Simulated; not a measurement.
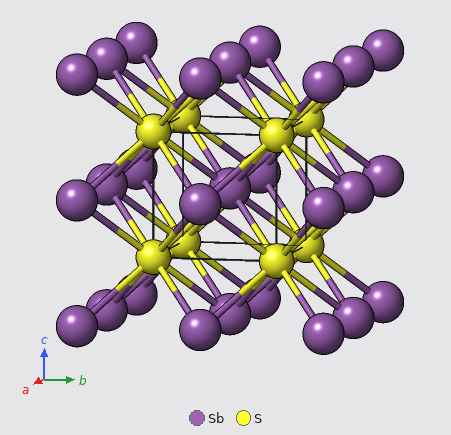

Shown here is a ball-and-stick view of the crystal, taken slightly off an axis. The conventional unit cell is outlined; an atom on or near a face, edge or corner is repeated at each equivalent position. Periodic images bonded to atoms of the box are shown as well. Cell: a = 3.49 Å, b = 3.49 Å, c = 3.49 Å, α = 90.00°, β = 90.00°, γ = 90.00°.

Source of the structure: a random cell made by a generator, so it need not be a real form of the compound. Earlier steps of the study may have refined or changed the cell and positions. A calculation with the program used it as input.

What is this?

The stoichiometry is SbS. It is primitive cubic, space group Pm-3m (No. 221). In terms of structure types, this is caesium chloride (CsCl, B2) type. The cell comprises 1 formula unit: 1 Sb, 1 S. Each Sb is bonded to eight S in a cubic arrangement at about 3.0 Å. S is coordinated by eight Sb in a cubic arrangement at about 3.0 Å. The bonds build a three-dimensional framework.

Method used: unnamed code, DFT PBE, scalar-relativistic, plane waves, PAW. It ran with a kinetic-energy cutoff of 420 eV, Brillouin-zone sampling on a 16×16×16 mesh, Gaussian smearing of 0.1 eV, no spin polarisation.

Is the electronic structure metallic or gapped?

No gap: in this calculation bands cross the Fermi level.

What net charge does each kind of atom have (Bader)?

Sb +0.79 e; S -0.79 e.

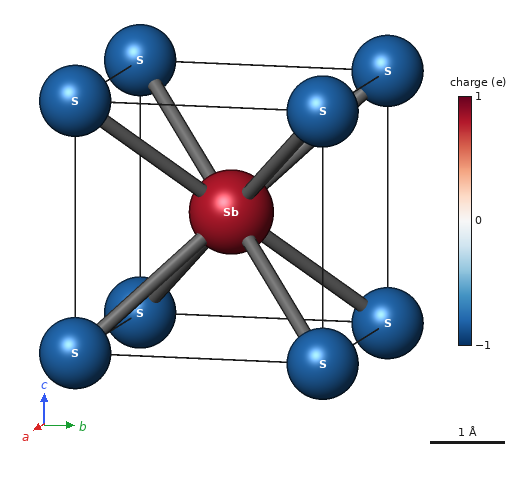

The atoms coloured by those charges. The run's cell of 2 atoms is drawn.

Can this geometry be taken as optimised?

Yes. All forces vanish to within 0.01 eV/Å. The pressure is 0.0 GPa, close to zero.

Cost: the PBE single point behind this (2 atoms in its input) needed 34 s on one thread of AMD EPYC (Zen 3), with a peak memory of 0.42 GiB. The command was `dft run input.yaml --threads 1 --pin off --max-ram 2560MiB --backend cpu --events-out ev --progress --plain --runs-dir out`. The host was shared, and the program was a development build.
